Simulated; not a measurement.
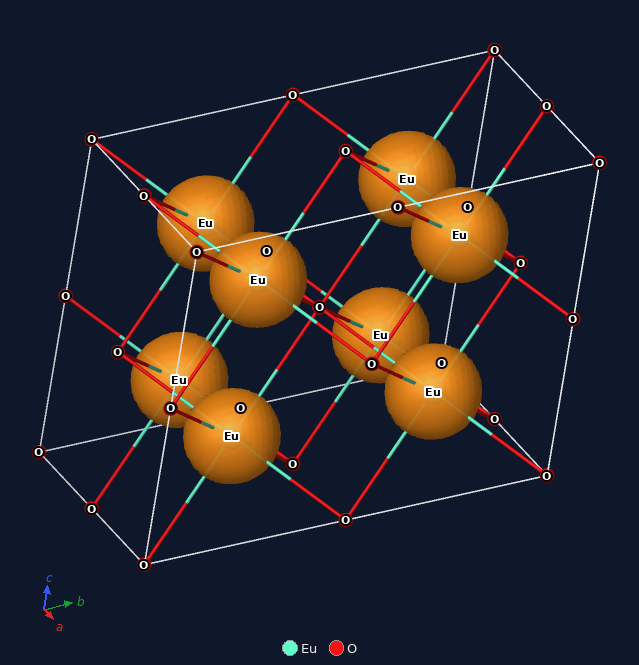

Figure 1: EuO. Isosurface of the spin density at +0.5 e/Å³ (orange), seen slightly off an axis. Sticks mark near contacts.

Space group Fm-3m; a generated structure, not necessarily the stable one; built by placing these elements on a known structure type; no Hubbard U on the f states and no spin–orbit coupling; spin-polarised.

These are results of DFT PBE, scalar-relativistic, plane waves, PAW, not measurements.

The density is the valence pseudo-density of a PAW calculation; it isn't the true density close to the nuclei.

Which atoms carry the moments, and with what signs?

The largest spin moments sit on Eu: +6.6 μB (×8) in one cell of 16 atoms, with smaller moments on other sites: O (up to −0.08 μB): parallel moments (a ferromagnetic arrangement) in this solution. The cell of the calculation (16 atoms) carries 55.7 μB of net spin moment.

The PBE single point behind this (16 atoms in its input) took 6 s of wall time on 8 threads of Intel Xeon 6975P-C (Granite Rapids), with a peak memory of 1.7 GiB. The host was shared, so the time is rough. The program was a development build.
